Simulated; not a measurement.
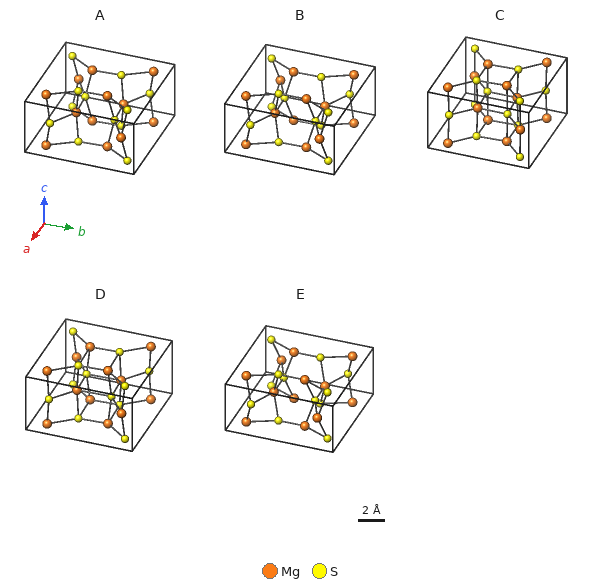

5 geometries from one relaxation of solid MgS (a generated structure, set up in P4_2/mbc) (coarse preliminary run), in shuffled order. Style: ball-and-stick. Shown: the cell of the calculation, from a free direction.

Level of theory: DFT PBE, scalar-relativistic, plane waves, PAW. Set-up: plane-wave cutoff 420 eV; k-point mesh 2 × 2 × 4; occupations gaussian; smearing width 0.1 eV; no spin polarisation; cell and atoms relaxed; force threshold 0.04 eV/Å; at most 70 steps.

Q: Order the frames from highest to lowest energy.

A: E, B, A, D, C. They are steps 0, 1, 2, 3, 8, at +393 meV per atom, +238 meV per atom, +148 meV per atom, +68.5 meV per atom relative to the last. The largest moves relative to the cell, 0.49 Å, are those of Mg atoms. By element the largest moves are Mg 0.49 Å, S 0.38 Å. Cell: a = b 9.107 → 8.562 Å (−6.0 %), c 4.349 → 5.260 Å (+20.9 %). Volume +6.9 %. Some distances before and after: Mg–S 3.485 → 2.524 Å, Mg–S 2.231 → 2.522 Å, Mg–S 2.348 → 2.632 Å, Mg–S 2.557 → 2.488 Å. New near contacts form: Mg–S (3.48 → 2.52 Å). Among the angles between lasting bonds that change: S–Mg–S 135.7° → 175.7°, Mg–S–Mg 135.7° → 175.7°, S–Mg–S 155.3° → 132.2°. The space group stays P4_2/mbc (No. 135). The energy falls by 393 meV per atom in 6 accepted moves (8 points after the start). The largest force component goes from 1.1 to 0.0066 eV/Å. Pressure: 11.10 GPa at the start and −0.09 GPa at the end. At 2 points the geometry stayed and the basis and grid were re-selected for the new cell (energy shift of 1.9 meV per atom at most each time). Cost: 2.5 min on 1 thread of Arm Neoverse V2, with other jobs on the host, peak memory 0.63 GiB.
